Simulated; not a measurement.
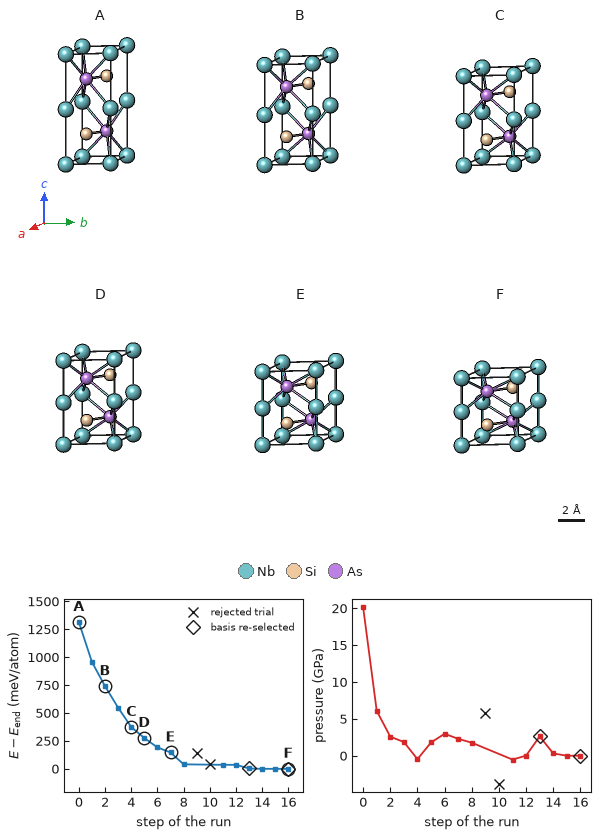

Frames of a relaxation of crystalline NbSiAs (built on the KZnP type) (coarse preliminary run), marked on the history of the run. The picture is a ball-and-stick view of the cell of the calculation, seen slightly off an axis.

Case: KZnP type (P6_3/mmc, No. 194).

Computed with an electronic-structure code, DFT PBEsol, scalar-relativistic, plane waves, PAW.

The input:
```yaml
crystal:
  lattice:
    - [3.5825744711, 0.0, 0.0]
    - [-1.7912872355, 3.1026005029, 0.0]
    - [0.0, 0.0, 8.8819853648]
  atoms:
    - { symbol: Nb, position: [0.0, 0.0, 0.0] }
    - { symbol: Nb, position: [0.0, 0.0, 0.5] }
    - { symbol: Si, position: [0.3333333333, 0.6666666667, 0.75] }
    - { symbol: Si, position: [0.6666666667, 0.3333333333, 0.25] }
    - { symbol: As, position: [0.3333333333, 0.6666666667, 0.25] }
    - { symbol: As, position: [0.6666666667, 0.3333333333, 0.75] }
basis:
  ecutwfc: 420
kpoints:
  mp_grid: { grid: [6, 6, 2] }
hamiltonian:
  xc: pbesol
scf:
  occupations: { method: gaussian, width: 0.1 }
  lower_state_search: "off"
output:
  forces: true
  stress: true
  eigenvalues: true
relax:
  adjacent_minimum: "off"
  f_tol: 0.04
  max_steps: 70
  cell: { stress_tol: 0.4 }
```

Launched with:
```bash
dft run input.yaml --threads 1 --pin off --max-ram 2560MiB --backend cpu --events-out ev --progress --plain --runs-dir out
```

Q: What happens along the run?

A: No atom moves by more than 0.005 Å relative to the cell. The volume changes by −4.8 %, with a = b 3.583 → 4.477 Å (+25.0 %), c 8.882 → 5.414 Å (−39.0 %). Among the contacts that change: Si3–As5 4.441 → 2.707 Å, Nb1–Nb2 4.441 → 2.707 Å, Si3–As6 2.068 → 2.585 Å, Nb1–As5 3.035 → 2.918 Å. New bonds form, among them: Nb1–Nb2 (4.44 → 2.71 Å). Bond angles that change, for instance: As5–Nb2–As5 72.4° → 100.2°, As5–Nb2–As6 107.6° → 79.8°. The space group stays P6_3/mmc (No. 194). Over 12 accepted moves (16 points after the start) the energy falls by 1315 meV per atom. All forces vanish by symmetry, so only the cell relaxes. The pressure goes from 20.13 to 0.02 GPa. The line search rejected the trial steps at points 9, 10 of the run, counted from 0. At 2 points the geometry stayed and the basis and grid were re-selected for the new cell (energy shift of 32.6 meV per atom at most each time). From step 0 to 2: volume +5.0 %, energy −575 meV per atom. From step 2 to 4: volume −2.5 %, energy −366 meV per atom. From step 4 to 5: volume −3.2 %, energy −98.6 meV per atom. From step 5 to 7: volume −3.6 %, energy −129 meV per atom. From step 7 to 16: volume −0.3 %, energy −147 meV per atom.

Time and hardware: the PBEsol cell relaxation behind this (6 atoms in its input) took 72 s of wall time on one thread of Arm Neoverse V1, with a peak memory of 0.34 GiB. The host was shared, so the time is rough. The program was a development build.
